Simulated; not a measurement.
Run report: Te, geometry relaxation

- system: Te (Im-3m, 1 atom in the cell)
- method: DFT, PBEsol, PAW with the program's default frozen-core files, scalar-relativistic, no spin polarisation

The structure was built on a prototype by a generator; it need not be a known phase. Its volume is 0.82 times that of the source entry. It belongs to a series of runs on one base structure; here: bcc relaxed under pressure, PAW files. Figures and captions count atoms from 1; the log counts them from 0 in places.

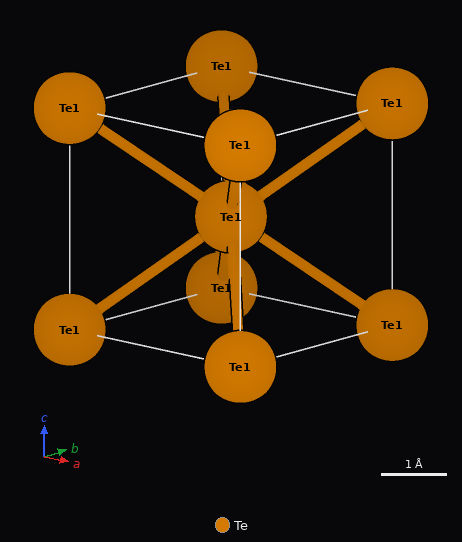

Fig. 1: The starting structure (ball-and-stick view of the cell 2 times as large as that of the calculation, set on its symmetry axes, seen at an oblique angle; atoms are numbered from 1 in the order of the input). An atom can appear more than once, as a periodic image.

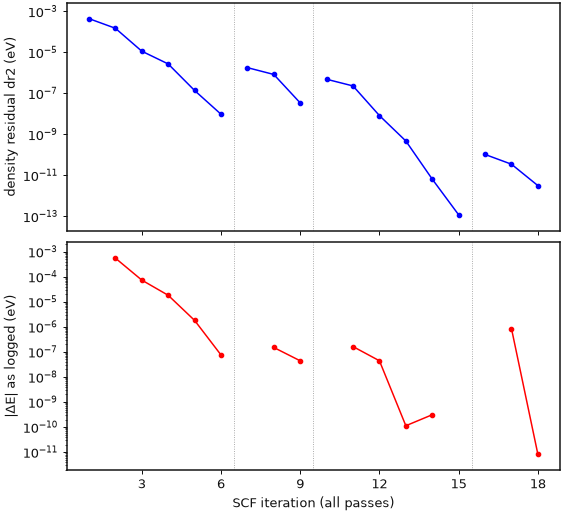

Fig. 2: Convergence of the self-consistent field: density residual dr2 and size of the energy change against the SCF iteration. The dotted lines part the SCF passes of the relaxation: geometry steps, rejected trials and re-solves on a re-selected basis. The passes take 6, 3, 6 and 3 iterations.

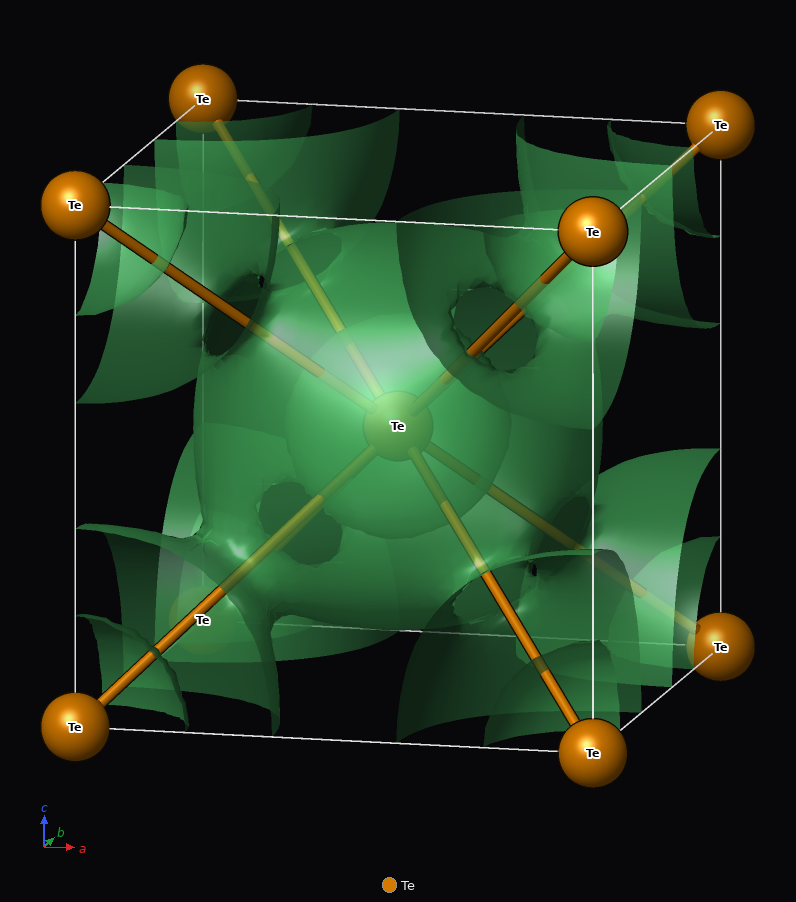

Fig. 3: Isosurface of the ELF at 0.4 (green), seen slightly off an axis. Core shells and regions of very low density are left out. Sticks mark near contacts. The outline is the cell set on symmetry axes. Values along the shortest contacts: Te–Te (3.07 Å): the ELF is about 0.45 at the midpoint. Core electrons are frozen (PAW), so the fields are smoothed inside the atomic spheres.

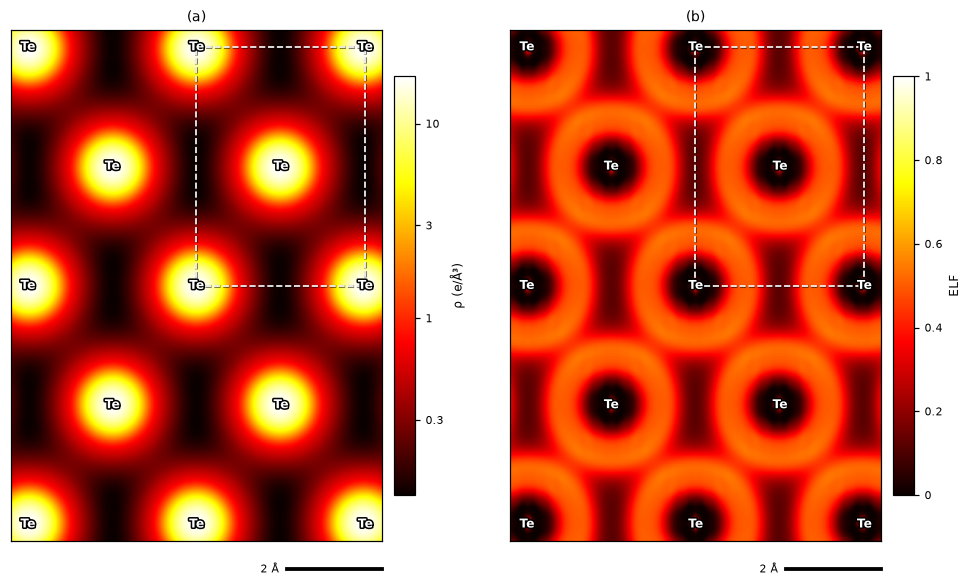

Fig. 4: (a) valence pseudo-density; (b) ELF on the (101) plane of the conventional cell. The section cuts through Te sites. Te–Te (3.07 Å): ρ at the midpoint is about 0.28 e/Å³; the ELF is about 0.45 at the midpoint. Away from the nuclei the density in this plane falls to 0.12 e/Å³ at its lowest.

The input that produced these results follows, with the program's output.

**The input**
```yaml
crystal:
  lattice:
    - [-1.7729106167, 1.7729106167, 1.7729106167]
    - [1.7729106167, -1.7729106167, 1.7729106167]
    - [1.7729106167, 1.7729106167, -1.7729106167]
  atoms:
    - { symbol: Te, position: [0.0, 0.0, 0.0] }
kpoints:
  mp_grid: { grid: [15, 15, 15] }
scf:
  occupations: { method: fermi_dirac, width: 0.1 }
hamiltonian:
  xc: pbesol
  pseudopotentials: { kind: paw }
output:
  forces: true
  stress: true
  eigenvalues: true
  write_density: true
  write_potential: true
  elf: true
  volumetric_format: npy
relax:
  f_tol: 0.005
  max_steps: 40
  cell: { p_target: 20.0, stress_tol: 0.03 }
```

Run as:
```bash
dft run input.yaml --threads 1 --pin off --max-ram 3584MiB --backend cpu --events-out ev --progress --plain --runs-dir out
```

**What the program printed**
```
Engine: dft, aarch64-unknown-linux-gnu
Pseudopotentials: kind: paw
Pseudopotential: Te, paw, valence charge 16, recommended cutoff 420 eV (normal), Te.paw
Functional definition: PBEsol
  exchange = pbesol_x
  correlation = pbesol_c
Crystal: 1 atoms, lattice volume = 22.291 Å³
Basis set: ecut = 420 eV, 429 PW (Γ), exchange–correlation on 48×48×48 points (8 copies of the dense FFT grid, shifted against one another)
Bands: 12, of which v1, the nominal top of the filled ones, is band 8 counted from 1 (7 counted from 0)
Symmetry: 48 space group operations
Space group: Im-3m (ITA 229), of the structure as read, at distance tolerance 2.8e-5 Å
k-points: 120 of 3375
Non-local potential: Te, projectors of the file, l = 0: 2, l = 1: 2, l = 2: 2, l = 3: 2
PAW form: soft (Blöchl's): semilocal exchange-correlation on the pseudo side does not see the compensation charge
PAW frozen core: Te, regenerated for the run's functional, and the local potential with it (the file was generated under x = pbe(κ = 0.804, μ = 0.2195149727645171), c = pbe(β = 0.06672455060314922))
PAW one-centre angular grid: Te, 590 points (default); XC on 64 Gauss nodes
Initial density: superposition of atomic densities (neutral atoms: chi_scale 0, normalization atom), corrected by the library's trained network
Initial wavefunctions: pseudopotential atomic-orbital guess
Functional: x = pbesol(κ = 0.804, μ = 0.12345679012345678), c = pbesol(β = 0.046)
SCF iter   1: F=—  HF=-6901.045846 eV  |F-HF|=—  |Δ(HF+E_count)|=         —  Δρ=2.66e-3  dr2=4.45e-4  ethr=1.77e-3  ⟨swp⟩=5.1  Hψ=8508  notcnv=0
preconditioner: auto → Kerker (q_TF=auto, 2.582 Å⁻¹)  [metal: Δε(μ)=0.048 eV  Ē_g=13.880 eV  σ=0.100 eV  W_gap=0.12  n_scr=12 (ndim 8)  ℏωp=19.3 eV  f_vac=0.000  D(μ)=0.82/eV (n_scr^D=12)]
SCF iter   2: F=—  HF=-6901.045293 eV  |F-HF|=—  |Δ(HF+E_count)|=   5.54e-4  Δρ=1.49e-3  dr2=1.51e-4  ethr=2.78e-6  ⟨swp⟩=2.0  Hψ=2691  notcnv=0
SCF iter   3: F=—  HF=-6901.045366 eV  |F-HF|=—  |Δ(HF+E_count)|=   7.35e-5  Δρ=2.32e-4  dr2=1.15e-5  ethr=9.46e-7  ⟨swp⟩=2.0  Hψ=2397  notcnv=0
SCF iter   4: F=—  HF=-6901.045348 eV  |F-HF|=—  |Δ(HF+E_count)|=   1.82e-5  Δρ=1.31e-4  dr2=2.74e-6  ethr=7.18e-8  ⟨swp⟩=2.0  Hψ=2374  notcnv=0
SCF iter   5: F=—  HF=-6901.045346 eV  |F-HF|=—  |Δ(HF+E_count)|=   1.81e-6  Δρ=2.32e-5  dr2=1.39e-7  ethr=1.71e-8  ⟨swp⟩=2.0  Hψ=2397  notcnv=0
SCF iter   6: F=-6901.045346 eV  HF=-6901.045346 eV  |F-HF|=1.17e-8  |Δ(HF+E_count)|=   7.56e-8  Δρ=5.77e-6  dr2=9.65e-9  ethr=6.25e-10  ⟨swp⟩=8.9  Hψ=9372  notcnv=0
SCF 1 converged in 6 iterations: F = -6901.045346 eV  dr2 = 9.65e-9
  greatest PAW one-centre occupation: 0.999 electrons in one spin orbital (limit 2), on the Te atom at site 0 (counted from 0), in its partial waves of l = 2
relax step   1: F+E_penalty+E_count = -6901.04534611 eV  Δ(F+E_penalty+E_count) = +0.000e0 eV  max|allowed force component| = 0.000e0 eV/Å  Δτ_max = 0.0000 Å  P = +19.741 GPa  Ω = 22.291 Å³  (6 SCF iters, dr2 threshold 1.00e-7 eV, accepted)
Crystal: 1 atoms, lattice volume = 22.172 Å³
Initial density: handed on by an earlier stage of this run
Initial wavefunctions: those handed on with the density
iter 1 solved again at ethr=2.63e-8 eV; its pass at ethr=3.10e-3 eV (dr2=4.21e-6 eV) is discarded
SCF iter   1: F=—  HF=-6901.030532 eV  |F-HF|=—  |Δ(HF+E_count)|=         —  Δρ=9.84e-5  dr2=1.81e-6  ethr=2.63e-8  ⟨swp⟩=3.0  Hψ=11615  notcnv=0
preconditioner: auto → Kerker (q_TF=auto, 2.584 Å⁻¹)  [metal: Δε(μ)=0.056 eV  Ē_g=13.915 eV  σ=0.100 eV  W_gap=0.14  n_scr=12 (ndim 8)  ℏωp=19.3 eV  f_vac=0.000  D(μ)=0.82/eV (n_scr^D=12)]
SCF iter   2: F=—  HF=-6901.030532 eV  |F-HF|=—  |Δ(HF+E_count)|=   1.50e-7  Δρ=6.74e-5  dr2=8.40e-7  ethr=1.13e-8  ⟨swp⟩=1.0  Hψ=1440  notcnv=0
SCF iter   3: F=-6901.030532 eV  HF=-6901.030532 eV  |F-HF|=5.55e-9  |Δ(HF+E_count)|=   4.41e-8  Δρ=1.24e-5  dr2=3.43e-8  ethr=6.25e-10  ⟨swp⟩=7.1  Hψ=9521  notcnv=0
SCF 2 converged in 3 iterations: F = -6901.030532 eV  dr2 = 3.43e-8
relax step   2: F+E_penalty+E_count = -6901.03053218 eV  Δ(F+E_penalty+E_count) = +1.481e-2 eV  max|allowed force component| = 0.000e0 eV/Å  Δτ_max = 0.0000 Å  P = +20.532 GPa  Ω = 22.172 Å³  energy of the carried Pulay correction = +3.514e-5 eV  (3 SCF iters, dr2 threshold 1.00e-7 eV, rejected (line search))
Crystal: 1 atoms, lattice volume = 22.252 Å³
iter 1 solved again at ethr=7.86e-9 eV; its pass at ethr=3.10e-3 eV (dr2=1.26e-6 eV) is discarded
SCF iter   1: F=—  HF=-6901.040537 eV  |F-HF|=—  |Δ(HF+E_count)|=         —  Δρ=5.37e-5  dr2=4.90e-7  ethr=7.86e-9  ⟨swp⟩=3.0  Hψ=11649  notcnv=0
preconditioner: auto → Kerker (q_TF=auto, 2.582 Å⁻¹)  [metal: Δε(μ)=0.050 eV  Ē_g=13.892 eV  σ=0.100 eV  W_gap=0.12  n_scr=12 (ndim 8)  ℏωp=19.3 eV  f_vac=0.000  D(μ)=0.82/eV (n_scr^D=12)]
SCF iter   2: F=—  HF=-6901.040537 eV  |F-HF|=—  |Δ(HF+E_count)|=   1.63e-7  Δρ=3.68e-5  dr2=2.31e-7  ethr=3.06e-9  ⟨swp⟩=1.0  Hψ=1440  notcnv=0
SCF iter   3: F=—  HF=-6901.040537 eV  |F-HF|=—  |Δ(HF+E_count)|=   4.42e-8  Δρ=6.11e-6  dr2=8.27e-9  ethr=1.44e-9  ⟨swp⟩=1.0  Hψ=1440  notcnv=0
SCF iter   4: F=—  HF=-6901.040537 eV  |F-HF|=—  |Δ(HF+E_count)|=  1.13e-10  Δρ=1.59e-6  dr2=4.77e-10  ethr=5.17e-11  ⟨swp⟩=1.9  Hψ=1695  notcnv=0
SCF iter   5: F=—  HF=-6901.040537 eV  |F-HF|=—  |Δ(HF+E_count)|=  3.11e-10  Δρ=1.55e-7  dr2=6.55e-12  ethr=2.98e-12  ⟨swp⟩=2.2  Hψ=1917  notcnv=0
SCF iter   6: F=-6901.040537 eV  HF=-6901.040537 eV  |F-HF|=3.64e-12  |Δ(HF+E_count)|=    0.00e0  Δρ=3.22e-8  dr2=1.19e-13  ethr=1.00e-12  ⟨swp⟩=5.8  Hψ=6508  notcnv=0
SCF 3 converged in 6 iterations: F = -6901.040537 eV  dr2 = 1.19e-13
relax step   3: F+E_penalty+E_count = -6901.04053708 eV  Δ(F+E_penalty+E_count) = +4.809e-3 eV  max|allowed force component| = 0.000e0 eV/Å  Δτ_max = 0.0000 Å  P = +19.999 GPa  Ω = 22.252 Å³  energy of the carried Pulay correction = +1.152e-5 eV  (6 SCF iters, accepted)
Initial wavefunctions: pseudopotential atomic-orbital guess (no wavefunctions were taken with the density)
iter 1 solved again at ethr=9.42e-8 eV; its pass at ethr=3.10e-3 eV (dr2=1.51e-5 eV) is discarded
SCF iter   1: F=—  HF=-6901.040528 eV  |F-HF|=—  |Δ(HF+E_count)|=         —  Δρ=1.77e-6  dr2=1.05e-10  ethr=9.42e-8  ⟨swp⟩=2.9  Hψ=12151  notcnv=0
eigensolver tolerance schedule: the retry pair's looser diagonalisation over-reported the residual by 144060.24 of it (diagonalisation noise at an unbounded share of the residual, at the tolerance the schedule requests for it); recorded, not acted on — ethr = c·dr2/N_el stays at c = 1.0e-1
SCF iter   2: F=—  HF=-6901.040527 eV  |F-HF|=—  |Δ(HF+E_count)|=   8.51e-7  Δρ=9.50e-7  dr2=3.51e-11  ethr=1.00e-12  ⟨swp⟩=4.0  Hψ=3329  notcnv=0
SCF iter   3: F=-6901.040527 eV  HF=-6901.040527 eV  |F-HF|=2.73e-12  |Δ(HF+E_count)|=  8.19e-12  Δρ=1.52e-7  dr2=3.17e-12  ethr=1.00e-12  ⟨swp⟩=5.2  Hψ=7764  notcnv=0
SCF 4 converged in 3 iterations: F = -6901.040527 eV  dr2 = 3.17e-12
relax step   4: F+E_penalty+E_count = -6901.04052712 eV  Δ(F+E_penalty+E_count) = +9.964e-6 eV  max|allowed force component| = 0.000e0 eV/Å  Δτ_max = 0.0000 Å  P = +19.999 GPa  Ω = 22.252 Å³  stress off target by 9.62e-4 GPa  SCF on the basis re-selected at this cell (its energy is not comparable with the rows above)  (3 SCF iters)
basis re-selected at this cell: Δ(F+E_penalty+E_count) = +9.964e-6 eV, ΔP = +0.000 GPa vs the last step (what re-selecting the basis moved, of the pressure what is left beyond the Pulay correction that the steps carried, after the strain that the cell walked since its last selection, with what the two solves' SCF thresholds leave and, on support functions, any second-order correction that the steps lacked; it is no measure of the basis error at this ecutwfc). This SCF's stress stands 9.62e-4 GPa from its target on what of the cell is left free (relax.cell.stress_tol is 3.00e-2 GPa) and its largest allowed force component is 0.00e0 eV/Å (relax.f_tol is 5.00e-3 eV/Å): within both
SCF converged after 3 iterations
Free energy (F): -6901.040527 eV
Harris-Foulkes:  -6901.040527 eV  (|F-HF|=2.73e-12)
Internal energy: -6901.015076 eV  (E = F + TS)
E sigma→0 (E₀):  -6901.027802 eV
Entropy (-TS):   -0.025451 eV (-25.451 meV/atom)
Fermi energy:    15.886989 eV
--- Per-component energies (eV) ---
  E_band       = -160.640406
  E_kinetic    = 185.157534
  E_local      = -800.268890  (includes V_loc(G=0)·N_el)
  E_nonlocal   = -307.878931
  E_hartree    = 624.626230
  E_xc         = -125.815278
  E_vxc        = -107.348321  (∫ρ·V_xc dr)
  E_paw        = -4584.398265  (= ΣΔE_a)
  E_vpaw       = -379.554180  (= ΣTr[D̂ρ^β])
  E_aug_tail   = -0.000163  (compensation charges beyond the density's cutoff)
  E_ewald      = -1892.812129
  E_core_change = 0.374815  (= ΣΔE_core)
  E_smearing   = -0.025451  (= −TS)
  E_closure    = 0.000000  (closes the sum)
  Σ components = -6901.040527   (vs F -6901.040527, Δ=0.00e0)
--- Forces (eV/Å), atoms counted from 1 ---
  atom   1  Te     0.00000000     0.00000000     0.00000000
  max |Σ_I F_I| component: 4.27e-30 eV/Å
--- Stress (GPa, compression-positive) ---
       19.999038      -0.000000      -0.000000
       -0.000000      19.999038       0.000000
        0.000000       0.000000      19.999038
  P = ⅓ Tr σ = 19.9990 GPa (199.990 kbar)
--- Band table (eV; the first three rows and the last of 120) ---
  k-point 0: bands = ["-21.7376", "-21.7376", "-21.7376", "-21.6693", "-21.6693", "-0.3582", "20.3090", "20.3090", "20.3090", "26.8172", "26.8172", "26.8172"]
  k-point 1: bands = ["-21.7385", "-21.7358", "-21.7325", "-21.6703", "-21.6695", "-0.2524", "19.5043", "19.9628", "20.2229", "25.7136", "25.8262", "26.9855"]
  k-point 2: bands = ["-21.7409", "-21.7307", "-21.7181", "-21.6731", "-21.6703", "0.0641", "17.6484", "19.1649", "19.9747", "24.5201", "24.8080", "26.6964"]
  k-point 119: bands = ["-21.7388", "-21.7380", "-21.6305", "-21.6305", "-21.6303", "7.7163", "11.8751", "11.9516", "11.9516", "17.7188", "18.0266", "32.5940"]
--- Relaxed structure (3 steps of the walk, 2 accepted, 1 SCFs on fresh bases) ---
  F+E_penalty+E_count = -6901.04052712 eV   max|allowed force component| = 0.000e0 eV/Å   (the final SCF, on the basis selected at the relaxed cell)
  cell:  # Å, volume = 22.2517 Å³
    - [-1.7718794826820379, 1.7718794826820379, 1.7718794826820379]
    - [1.7718794826820379, -1.7718794826820379, 1.7718794826820379]
    - [1.7718794826820379, 1.7718794826820379, -1.7718794826820379]
  atoms:
    - { symbol: Te, position: [0.0, 0.0, 0.0] }
```

**File rho_z.tsv**
```
# z_ang	rho[e/angstrom^3]
# format = dft-planar-average/11
# lattice	-1.771879483	1.771879483	1.771879483
# lattice	1.771879483	-1.771879483	1.771879483
# lattice	1.771879483	1.771879483	-1.771879483
# sites	1
# site	52	0.000000000	0.000000000	0.000000000
0.000000	1.698649e0
0.127874	1.632504e0
0.255749	1.449739e0
0.383623	1.192039e0
0.511498	9.137563e-1
0.639372	6.655085e-1
0.767246	4.794531e-1
0.895121	3.612615e-1
1.022995	2.938333e-1
1.150869	2.533755e-1
1.278744	2.260551e-1
1.406618	2.095953e-1
1.534493	2.042455e-1
1.662367	2.095953e-1
1.790241	2.260551e-1
1.918116	2.533755e-1
2.045990	2.938333e-1
2.173865	3.612615e-1
2.301739	4.794531e-1
2.429613	6.655085e-1
2.557488	9.137563e-1
2.685362	1.192039e0
2.813237	1.449739e0
2.941111	1.632504e0
```

**File v_z.tsv**
```
# z_ang	v_es[eV]	v_tot[eV]
# format = dft-planar-average/11
# xc	pbesol
# density_cutoff_ev	1680
# datasets	Te=:simpson_from_first_knot:soft:shift=-1325009
# lattice	-1.771879483	1.771879483	1.771879483
# lattice	1.771879483	-1.771879483	1.771879483
# lattice	1.771879483	1.771879483	-1.771879483
# sites	1
# site	52	0.000000000	0.000000000	0.000000000
0.000000	1.453395e1	1.162075e0
0.127874	1.417578e1	8.607943e-1
0.255749	1.321665e1	7.752308e-2
0.383623	1.195643e1	-8.838801e-1
0.511498	1.077087e1	-1.658918e0
0.639372	9.997050e0	-1.940040e0
0.767246	9.859506e0	-1.553390e0
0.895121	1.042963e1	-4.869618e-1
1.022995	1.159355e1	1.108405e0
1.150869	1.303267e1	2.904214e0
1.278744	1.430311e1	4.446113e0
1.406618	1.506285e1	5.373937e0
1.534493	1.528539e1	5.652490e0
1.662367	1.506285e1	5.373937e0
1.790241	1.430311e1	4.446113e0
1.918116	1.303267e1	2.904214e0
2.045990	1.159355e1	1.108405e0
2.173865	1.042963e1	-4.869618e-1
2.301739	9.859506e0	-1.553390e0
2.429613	9.997050e0	-1.940040e0
2.557488	1.077087e1	-1.658918e0
2.685362	1.195643e1	-8.838801e-1
2.813237	1.321665e1	7.752308e-2
2.941111	1.417578e1	8.607943e-1
```

**Trajectory as extended XYZ (Å, eV, eV/Å), 4 frames, from step=1 to step=4**
```
1
Lattice="-1.7729 1.7729 1.7729 1.7729 -1.7729 1.7729 1.7729 1.7729 -1.7729" Properties=species:S:1:pos:R:3:forces:R:3 step=1 energy=-6901.04535 pressure_GPa=19.74
Te    0.0000    0.0000    0.0000    0.0000   0.0000   0.0000
1
Lattice="-1.7698 1.7698 1.7698 1.7698 -1.7698 1.7698 1.7698 1.7698 -1.7698" Properties=species:S:1:pos:R:3:forces:R:3 step=2 energy=-6901.03053 pressure_GPa=20.53 accepted=F
Te    0.0000    0.0000    0.0000    0.0000   0.0000   0.0000
1
Lattice="-1.7719 1.7719 1.7719 1.7719 -1.7719 1.7719 1.7719 1.7719 -1.7719" Properties=species:S:1:pos:R:3:forces:R:3 step=3 energy=-6901.04054 pressure_GPa=20.00
Te    0.0000    0.0000    0.0000    0.0000   0.0000   0.0000
1
Lattice="-1.7719 1.7719 1.7719 1.7719 -1.7719 1.7719 1.7719 1.7719 -1.7719" Properties=species:S:1:pos:R:3:forces:R:3 step=4 energy=-6901.04053 pressure_GPa=20.00
Te    0.0000    0.0000    0.0000    0.0000   0.0000   0.0000
```

**Summary**

```tsv
quantity	value
outcome	converged
space group (tolerance 0.01 Å)	Im-3m (229)
electrons treated	16
free energy	−6901.0405 eV
Fermi energy	15.887 eV
pressure	20.00 GPa
final volume	22.25 Å³
largest force (length of the vector) at the end	under 0.001 eV/Å
final cell	a = 3.069 Å, b = 3.069 Å, c = 3.069 Å, α = 109.47°, β = 109.47°, γ = 109.47°
hardware	1 thread of Arm Neoverse V2, 24 GiB of memory available, shared host
wall time	8.1 s
peak memory	0.31 GiB
```

**Remarks**

The cell was relaxed to the target pressure of the input; what is minimised is then the enthalpy E + pV.
